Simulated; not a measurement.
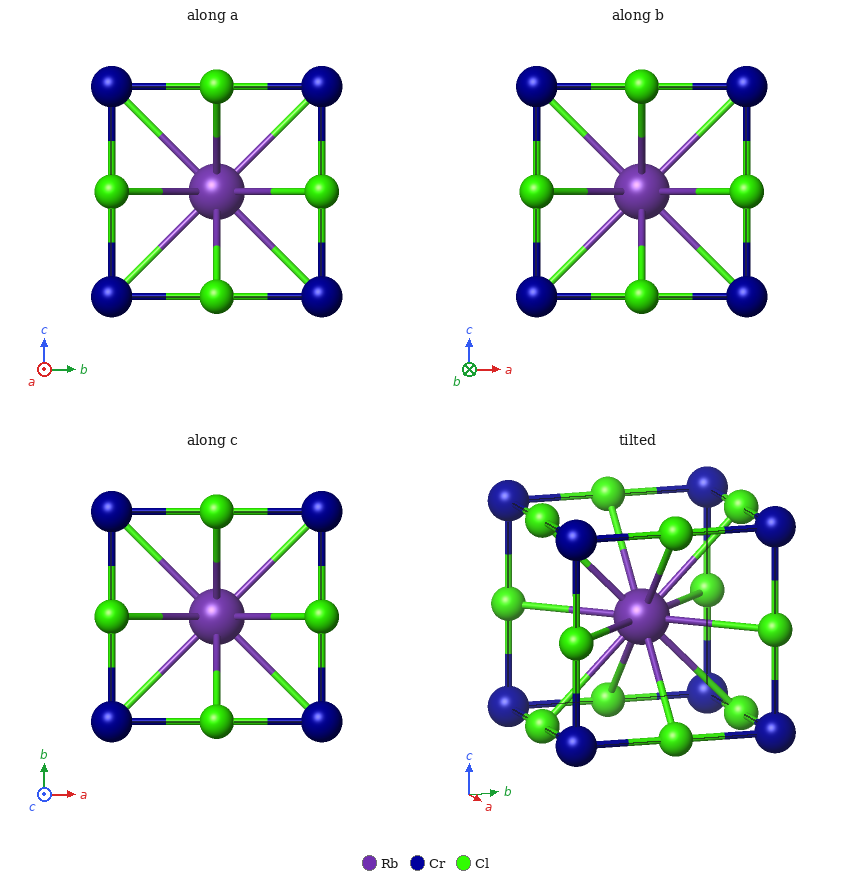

This ball-and-stick model is shown along the a axis, along the b axis, along the c axis and slightly off an axis. The wireframe shows the conventional unit cell.

Lattice parameters: a = 5.0120 Å, b = 5.0120 Å, c = 5.0120 Å, α = 90.000°, β = 90.000°, γ = 90.000°.

Put the structure into a CIF with its space group and independent sites.

```cif
data_structure
_symmetry_space_group_name_H-M 'P m -3 m'
_symmetry_Int_Tables_number 221
_cell_length_a 5.0120
_cell_length_b 5.0120
_cell_length_c 5.0120
_cell_angle_alpha 90.000
_cell_angle_beta 90.000
_cell_angle_gamma 90.000
_cell_volume 125.90
loop_
_atom_site_label
_atom_site_type_symbol
_atom_site_symmetry_multiplicity
_atom_site_Wyckoff_symbol
_atom_site_fract_x
_atom_site_fract_y
_atom_site_fract_z
_atom_site_occupancy
Rb1 Rb 1 b 0.5000 0.5000 0.5000 1
Cr1 Cr 1 a 0.0000 0.0000 0.0000 1
Cl1 Cl 3 d 0.5000 0.0000 0.0000 1
```

Origin of the cell: a structure type filled with these elements by a generator (whether the compound takes this form wasn't checked). It is drawn as it came out of a relaxation with DFT PBE, scalar-relativistic, plane waves, PAW.

Run time: the PBE cell relaxation behind this (5 atoms in its input) needed 80 s on one thread of Arm Neoverse V1, with a peak memory of 0.51 GiB. Launch command: `dft run input.yaml --threads 1 --pin off --max-ram 2048MiB --backend cpu --events-out ev --progress --plain --runs-dir out`. The host was shared with other jobs. The program was a development build.
